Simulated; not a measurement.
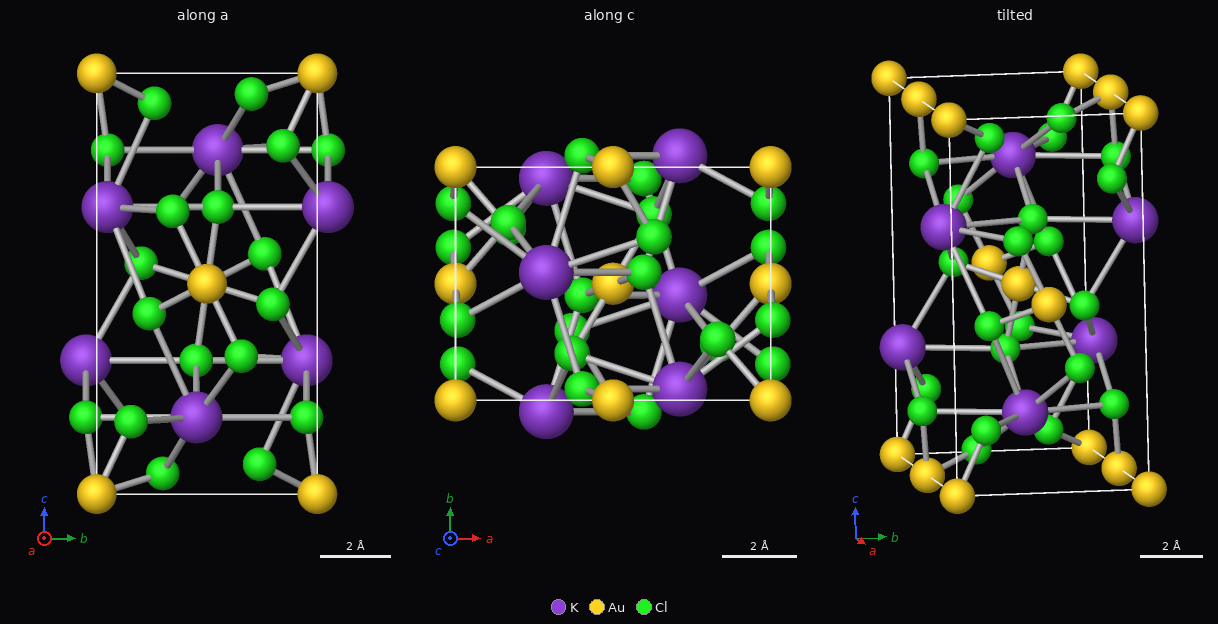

Ball-and-stick representation of a periodic structure, projected along the a axis, along the c axis and slightly off an axis. Lines trace the edges of the conventional unit cell.

The lattice constants are a = 8.62 Å, b = 6.35 Å, c = 12.17 Å, α = 90.00°, β = 95.72°, γ = 90.00°.

Find the formula by counting the atoms in the cell.

KAuCl₄. The cell holds 4 K, 4 Au, 16 Cl, counting shared atoms by their share.

What are the neighbours of Au?

Each Au has four Cl in a square planar arrangement at about 2.3 Å.

What do the bonds build: molecules, chains, layers or a framework?

With all bonds counted the structure is a three-dimensional framework. Leaving out the bonds to K, what remains is separate AuCl4 groups.

Starting structure: a structure as deposited in the Crystallography Open Database. Earlier steps of the study may have refined or changed the cell and positions. It was run through an electronic-structure code as a DFT input.

Time and hardware: the run behind this (24 atoms in its input) took 5.3 min (wall time) on one thread of Arm Neoverse V2. The command was `dft run input.yaml --threads 1 --pin off --max-ram 3072MiB --backend cpu --events-out ev --progress --plain --runs-dir out`. The host was shared, and the program was a development build.
